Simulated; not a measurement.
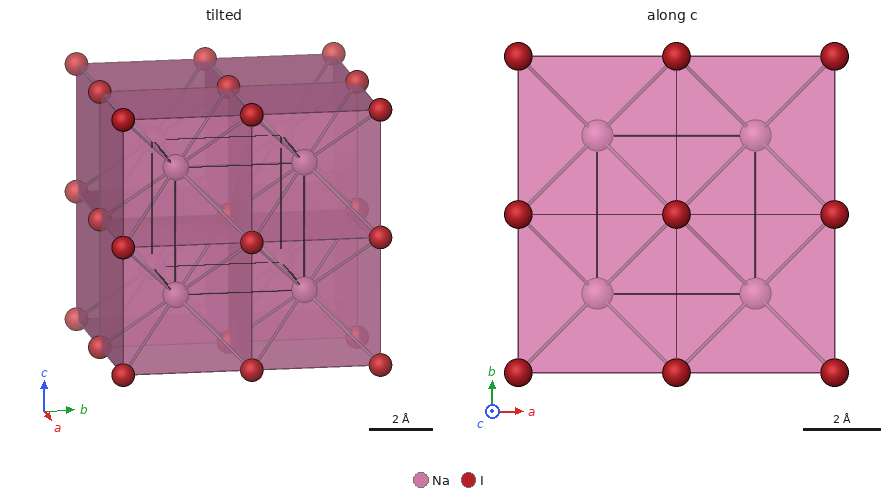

Crystal structure, polyhedral style, seen slightly off an axis and along the c axis. The edges of the conventional unit cell are marked. Some atoms of the next cells are drawn as well.

NaI, caesium chloride (CsCl, B2) type, space group Pm-3m (No. 221), a = 4.156 Å, b = 4.156 Å, c = 4.156 Å, α = 90.00°, β = 90.00°, γ = 90.00°. The starting point was a structure type filled with these elements by a generator (whether the compound takes this form wasn't checked). The cell was then strained or its atoms displaced on purpose. It was the input of a calculation with the program.

This one geometry was computed with an electronic-structure code (DFT, plane waves, PAW) at three levels of theory: PBE, HSE06 and r2SCAN. It was relaxed with r2SCAN and then strained.

How does the band gap change with the level of theory?

PBE: a gap of 2.19 eV, indirect; r2SCAN: a gap of 2.92 eV, indirect; HSE06: a gap of 3.12 eV, indirect.

Collect the results in a table.

| level | cutoff (eV) | k-mesh of the run's cell | gap (eV) | pressure (GPa) |
| --- | --- | --- | --- | --- |
| PBE | 420 | 6×6×6 | 2.19 | -0.9 |
| HSE06 | 420 | 4×4×4 | 3.12 | -1.0 |
| r2SCAN | 500 | 6×6×6 | 2.92 | -1.2 |

Gaps are taken on the k-mesh or band path of each run.

Wall-clock times with 2 atoms in the input: r2SCAN single point, 4 s; PBE single point, 4.5 s; HSE06 single point, 38 s. They ran on 4 threads (processor not recorded). Launch command: `dft run input.yaml --threads 4 --pin off --max-ram 3686MiB --backend cpu --events-out ev --progress --plain --runs-dir out`. This isn't a like-for-like benchmark. The program was a development build.
